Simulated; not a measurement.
Run report: KEuS2, single-point calculation (part 1 of 3)

- system: KEuS2 (R-3m, 8 atoms in the cell)
- method: DFT PBE+U, scalar-relativistic, plane waves, PAW, Ueff = 1 eV on Eu atom 2 f; Ueff = 1 eV on Eu atom 6 f, spin-polarised

The structure was built on a prototype by a generator; it need not be a known phase. It belongs to a series of runs on one base structure; here: natural orbitals of the symmetric run, filled by rank. Figures and captions count atoms from 1; the log counts them from 0 in places.

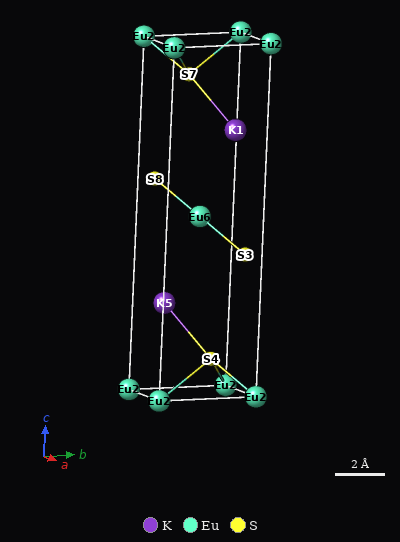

The input geometry (ball-and-stick view of the reduced cell, seen slightly off an axis; atoms are numbered from 1 in the order of the input). An atom can appear more than once, as a periodic image.

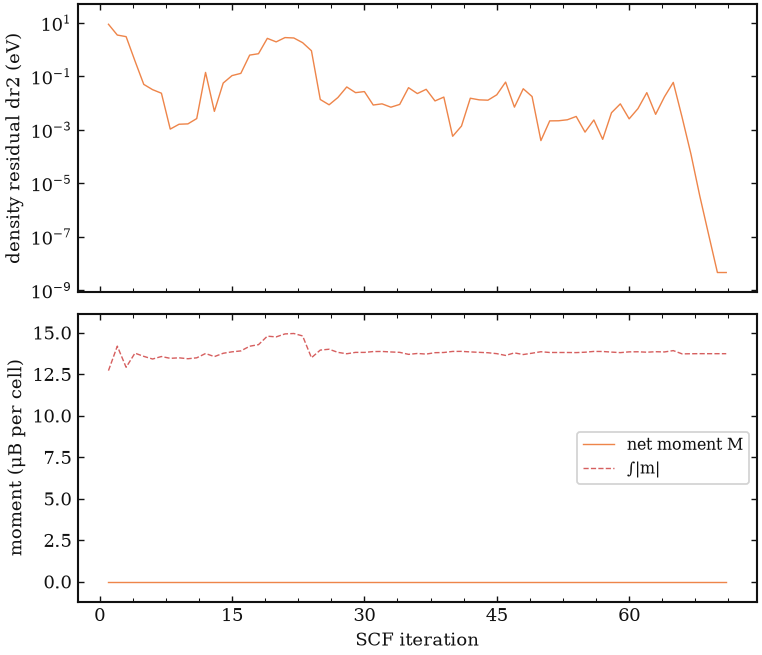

Convergence of the self-consistent field: density residual dr2 and magnetic moment against the SCF iteration. The residual falls unevenly and jumps up by a factor of two or more 18 times on the way down. The net moment stays at 0.0 μB per cell.

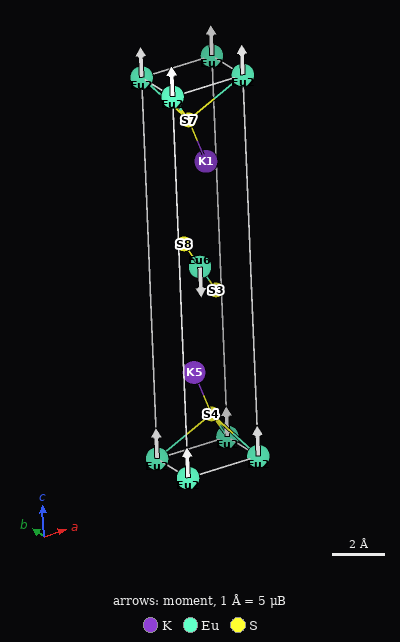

Magnetic moments of the sites as white arrows (ball-and-stick view of the reduced cell, seen slightly off an axis; atoms are numbered from 1 in the order of the input); small moments hardly show. The run is collinear, so the axis drawn is arbitrary. Site moments: Eu2 (6.30 μB); Eu6 (−6.30 μB); S8 (0.17 μB); S7 (−0.17 μB); S3 (0.17 μB); S4 (−0.17 μB). They are counted near the atoms and needn't add up to the moment of the cell.

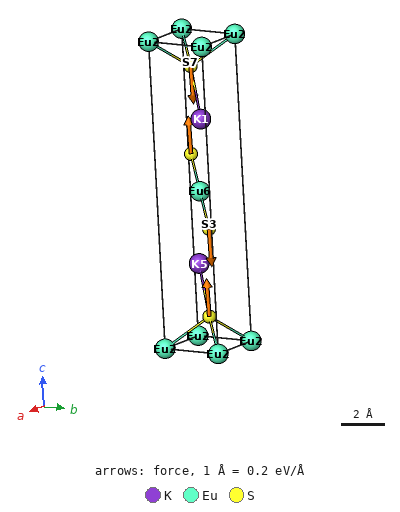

Forces on the atoms as orange arrows (ball-and-stick view of the reduced cell, seen slightly off an axis; atoms are numbered from 1 in the order of the input). The largest act on all 4 S atoms (0.37 eV/Å). The geometry is not a stationary point of this energy.

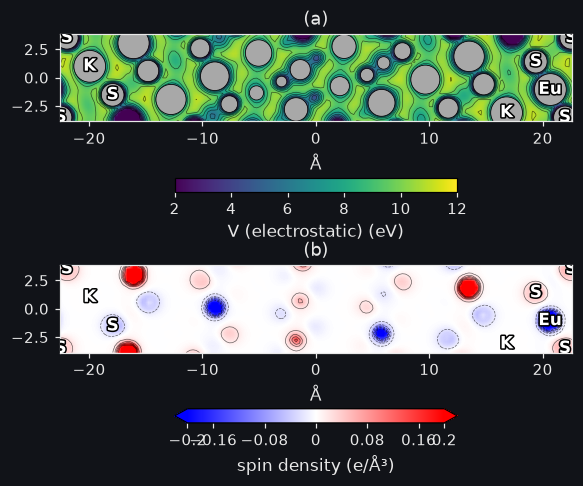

(a) electrostatic potential energy of an electron; (b) spin density (up minus down) on the (111) plane of the conventional cell of the magnetic structure. Grey discs, where drawn, cover atomic cores. Atoms in the plane: K, S and Eu. The cell of the calculation (8 atoms) carries 0.0 μB net. Outside the cores the potential energy rises away from the atoms and is highest about 2.0 Å from the nearest atoms; outside the discs it spans about 9 eV, and its zero is arbitrary. In a PAW calculation such maps are meaningful between the atoms, not at the nuclei.

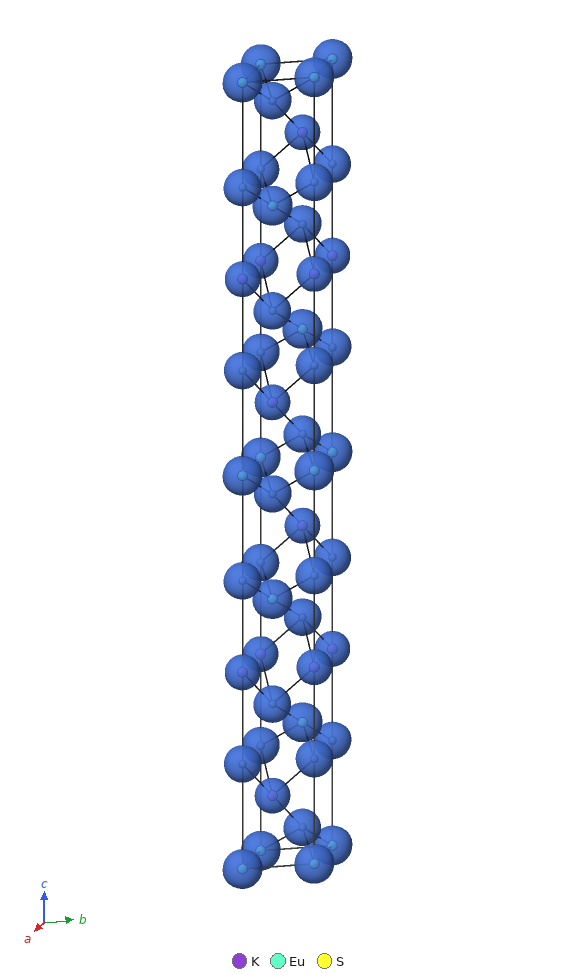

Isosurface of the valence pseudo-density at 0.5 e/Å³ (blue), seen slightly off an axis. Sticks mark near contacts. The outline is the cell set on symmetry axes of the magnetic structure. At this value the density breaks into separate islands; it holds about 70 % of the electrons treated as valence (semicore included). It is pinched off along the Eu–S (2.77 Å) and K–S (3.23 Å) contacts. On the grid the lowest density along these lines, outside the cores, is 0.3 e/Å³ (Eu–S, 2.77 Å) and 0.08 e/Å³ (K–S, 3.23 Å).

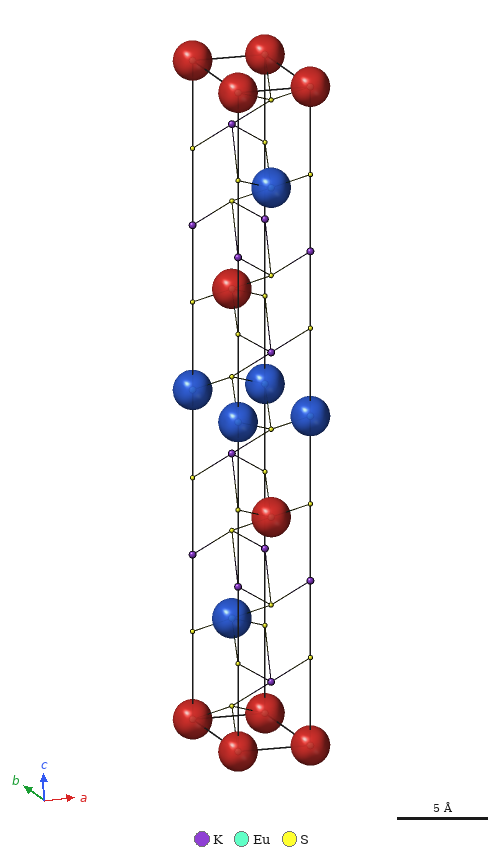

Isosurfaces of the spin density (up minus down) at +0.06 (red) and −0.06 e/Å³ (blue), seen at an oblique angle. Sticks mark near contacts. The outline is the cell set on symmetry axes of the magnetic structure. The cell of the calculation (8 atoms) carries 0.0 μB net.

The input and output of the run follow.

Input file:
```yaml
crystal:
  lattice:
    - [2.03377689, -1.17420164, 14.76677242]
    - [-2.03377689, -1.17420164, 14.76677242]
    - [0.0, -4.69680656, 14.76677242]
  atoms:
    - { symbol: K, position: [0.5, 0.5, 0.75] }
    - { symbol: Eu, position: [0.0, 0.0, 0.0], spin: 6.0 }
    - { symbol: S, position: [0.2667, 0.2667, 0.86665] }
    - { symbol: S, position: [0.7333, 0.7333, 0.63335] }
    - { symbol: K, position: [0.5, 0.5, 0.25] }
    - { symbol: Eu, position: [0.0, 0.0, 0.5], spin: -6.0 }
    - { symbol: S, position: [0.2667, 0.2667, 0.36665] }
    - { symbol: S, position: [0.7333, 0.7333, 0.13335] }
basis:
  ecutwfc: 420
  ecutrho_ratio: 4
kpoints:
  mp_grid: { grid: [6, 6, 6] }
hamiltonian:
  xc: pbe
  hubbard:
    sites:
      - { site: 1, l: f, u_eff: 1.0, starting_ns: [{ spin: up, occupation_matrix: s1up }, { spin: down, occupation_matrix: s1down }] }
      - { site: 5, l: f, u_eff: 1.0, starting_ns: [{ spin: up, occupation_matrix: s5up }, { spin: down, occupation_matrix: s5down }] }
    occupation_matrices:
      s1up:
        matrix:
          - [0.51246, 0.0, 0.0, 0.0, 0.0, 0.0, -0.47468]
          - [0.0, 0.97, 0.0, 0.0, 0.0, 0.0, 0.0]
          - [0.0, 0.0, 0.97, 0.0, 0.0, 0.0, 0.0]
          - [0.0, 0.0, 0.0, 0.97, 0.0, 0.0, 0.0]
          - [0.0, 0.0, 0.0, 0.0, 0.97, 0.0, 0.0]
          - [0.0, 0.0, 0.0, 0.0, 0.0, 0.97, 0.0]
          - [-0.47468, 0.0, 0.0, 0.0, 0.0, 0.0, 0.47754]
      s1down:
        matrix:
          - [0.02, 0.0, 0.0, 0.0, 0.0, 0.0, 0.0]
          - [0.0, 0.02, 0.0, 0.0, 0.0, 0.0, 0.0]
          - [0.0, 0.0, 0.02, 0.0, 0.0, 0.0, 0.0]
          - [0.0, 0.0, 0.0, 0.02, 0.0, 0.0, 0.0]
          - [0.0, 0.0, 0.0, 0.0, 0.02, 0.0, 0.0]
          - [0.0, 0.0, 0.0, 0.0, 0.0, 0.02, 0.0]
          - [0.0, 0.0, 0.0, 0.0, 0.0, 0.0, 0.02]
      s5up:
        matrix:
          - [0.02, 0.0, 0.0, 0.0, 0.0, 0.0, 0.0]
          - [0.0, 0.02, 0.0, 0.0, 0.0, 0.0, 0.0]
          - [0.0, 0.0, 0.02, 0.0, 0.0, 0.0, 0.0]
          - [0.0, 0.0, 0.0, 0.02, 0.0, 0.0, 0.0]
          - [0.0, 0.0, 0.0, 0.0, 0.02, 0.0, 0.0]
          - [0.0, 0.0, 0.0, 0.0, 0.0, 0.02, 0.0]
          - [0.0, 0.0, 0.0, 0.0, 0.0, 0.0, 0.02]
      s5down:
        matrix:
          - [0.51246, 0.0, 0.0, 0.0, 0.0, 0.0, -0.47468]
          - [0.0, 0.97, 0.0, 0.0, 0.0, 0.0, 0.0]
          - [0.0, 0.0, 0.97, 0.0, 0.0, 0.0, 0.0]
          - [0.0, 0.0, 0.0, 0.97, 0.0, 0.0, 0.0]
          - [0.0, 0.0, 0.0, 0.0, 0.97, 0.0, 0.0]
          - [0.0, 0.0, 0.0, 0.0, 0.0, 0.97, 0.0]
          - [-0.47468, 0.0, 0.0, 0.0, 0.0, 0.0, 0.47754]
    ns_hold: { iters: 10 }
scf:
  occupations: { method: gaussian, width: 0.05 }
  lower_state_search: "off"
  max_iter: 150
output:
  forces: true
  stress: true
  eigenvalues: true
  populations: true
  hubbard: { sites: [{ site: 1, l: f }, { site: 5, l: f }] }
  write_density: true
  write_potential: true
  elf: true
  volumetric_format: npy
magnetization:
  spin_polarized: true
```

Run as:
```bash
dft run input.yaml --threads 8 --pin off --max-ram 12288MiB --backend cpu --events-out ev --progress --plain --runs-dir out
```

What the program printed:
```
Warning: crystal.lattice misses the space group found at crystal.symmetry.tolerance 1.0e-5 in a digit that the deck types, which is why this is a warning: making the lattice exact moves one of its numbers by a whole unit of that number's last typed decimal, or more. The operation that it misses by the most changes a squared length by the fraction 7.50e-9. The run uses the lattice that is a stretch of the typed one, with no rotation, onto the one that keeps every operation to a double's rounding (on a very oblique basis the stretch itself rounds by more); the deck's lattice vector that moved farthest moved by 1.02e-8 Å. To run the lattice as typed, set crystal.symmetry.tolerance under 7.50e-9, the least fraction by which an operation that the lattice misses changes a squared length (the same key also sets how far an atom may lie from its image, so lowering it can lose operations that the atoms keep only within it), or set crystal.symmetry.detect: false (a key that needs symmetry detection or time reversal refuses this as the deck is read). crystal.lattice made exact, in Å and degrees: [[2.03377689440535, -1.1742016374565674, 14.76677242], [-2.03377689440535, -1.1742016374565674, 14.76677242], [0.0, -4.69680654982628, 14.766772419999999]]. Pasted over the deck's crystal.lattice, beside positions in fractional coordinates, it runs the same cell (given as lengths and angles, that cell in the form's own orientation, a rigid turn of the misfit's size from the one run here, for which a checkpoint.post_process_only pass over this run's state can be refused: where this run relaxes nothing, give such a pass this deck's own crystal.lattice, as typed; behind a relaxation, as crystal.lattice, the state's own cell, identity.cell in its checkpoint.json), and a matrix so pasted ends this notice, except on a very skew basis of the lattice, where the rounding of the pasted numbers themselves can read as a misfit: the cell is then moved again, and that move is told again. The lattice as run is in this notice's lattice.as_run_ang field (Run.prep()["deck_notices"] in Python, the deck_notice line of an events file, deck_notices of dft run --dry-run=json, or deck_notices in record.json in the deck's checkpoint.write directory).
basis.fft_grid_basis auto: the FFT boxes are laid along the combinations [[1, -1, 0], [0, 1, 0], [0, -1, 1]] of the cell's own vectors, 4.068, 14.952 and 4.068 Å long. The dense box has 30×100×30 points. Along the cell's own vectors, as sized, it would have 100×100×108, 12.00 times as many. Of the 12 symmetry operations that the crystal satisfies within crystal.symmetry.tolerance (time reversal apart; of a slab, those that keep its plane) the dense box along the cell's own vectors carries 4, and the one as laid loses 2 of those. basis.fft_grid_basis: typed keeps the cell's own vectors: state it where this run's energies or levels are differenced outside the engine with another run's, or held beside a run that keeps those vectors. Those combinations have planes normal to reciprocal vector 3, as the cell's own vectors have. Each planar average written beside output.write_density, output.write_potential has a row for each plane of the box: 30. The volumetric files lie along those combinations, not along the cell's own vectors: a cube or XSF file states them, and fields.json those of NumPy files.
K: projections on atomic orbitals take those of the free atom [Ne] 3s2 3p6 4s1, of charge +0.00 (hamiltonian.pseudopotentials.projection_atoms); the dataset's partial waves leave at most 2.3e-7 of an orbital's norm unspanned inside its sphere
Eu: projections on atomic orbitals take those of the free atom [Kr 4d10] 4f7 5s2 5p6 5d0 6s2, of charge +0.00 (hamiltonian.pseudopotentials.projection_atoms); the dataset's partial waves leave at most 1.0e-3 of an orbital's norm unspanned inside its sphere
S: projections on atomic orbitals take those of the free atom [Ne] 3s2 3p4, of charge +0.00 (hamiltonian.pseudopotentials.projection_atoms); the dataset's partial waves leave at most 1.6e-7 of an orbital's norm unspanned inside its sphere
Engine: dft, aarch64-unknown-linux-gnu
Pseudopotentials: kind: paw
Pseudopotential: K, paw, valence charge 9, recommended cutoff 420 eV (normal), K.paw
Pseudopotential: Eu, paw, valence charge 17, recommended cutoff 420 eV (normal), Eu.paw
Pseudopotential: S, paw, valence charge 6, recommended cutoff 420 eV (normal), S.paw
Functional definition: PBE
  parameter kappa = 0.804
  parameter beta = 0.06672455060314922
  exchange = pbe_x(kappa = kappa, mu = beta*pi^2/3)
  correlation = pbe_c(beta = beta)
Crystal: 8 atoms, lattice volume = 211.584 Å³
Basis set: ecut = 420 eV, 4117 PW (Γ), FFT grids on a1−a2, a2, −a2+a3, exchange–correlation on 60×200×60 points (8 copies of the dense FFT grid, shifted against one another)
Bands: 53, of which v1, the nominal top of the filled ones, is band 38 counted from 1 (37 counted from 0)
Symmetry: 12 space group operations
Space group: R-3m (ITA 166), of the structure as read, at distance tolerance 6.0e-5 Å
Magnetic group: BNS 166.102 (UNI 1332), of the structure as read, at distance tolerance 6.0e-5 Å
k-points: 32 of 216
Non-local potential: K, projectors of the file, l = 0: 3, l = 1: 2, l = 2: 2
Non-local potential: Eu, projectors of the file, l = 0: 3, l = 1: 2, l = 2: 2, l = 3: 3
Non-local potential: S, projectors of the file, l = 0: 2, l = 1: 2, l = 2: 2
PAW form: soft (Blöchl's): semilocal exchange-correlation on the pseudo side does not see the compensation charge
PAW one-centre angular grid: K, 110 points (default); XC on 64 Gauss nodes
PAW one-centre angular grid: Eu, 590 points (default); XC on 64 Gauss nodes
PAW one-centre angular grid: S, 110 points (default); XC on 64 Gauss nodes
Initial density: superposition of atomic densities (chi_scale 0.1, normalization cell, long waves kept (reshape's long-wave potential 0.21 eV rms))
Starting moments: Σ|m| = 12 μB on 2 of 8 sites
Starting magnetic order: antiferromagnet; a translation exchanges its spin sublattices: spin-degenerate at every k-point
Initial wavefunctions: pseudopotential atomic-orbital guess
Functional: x = pbe(κ = 0.804, μ = 0.2195149727645171), c = pbe(β = 0.06672455060314922)
```

Timing: the run behind this (8 atoms in its input) needed 60 s of wall time on 8 threads of Arm Neoverse V1, with a peak memory of 1.7 GiB. The host was shared, and the program was a development build.
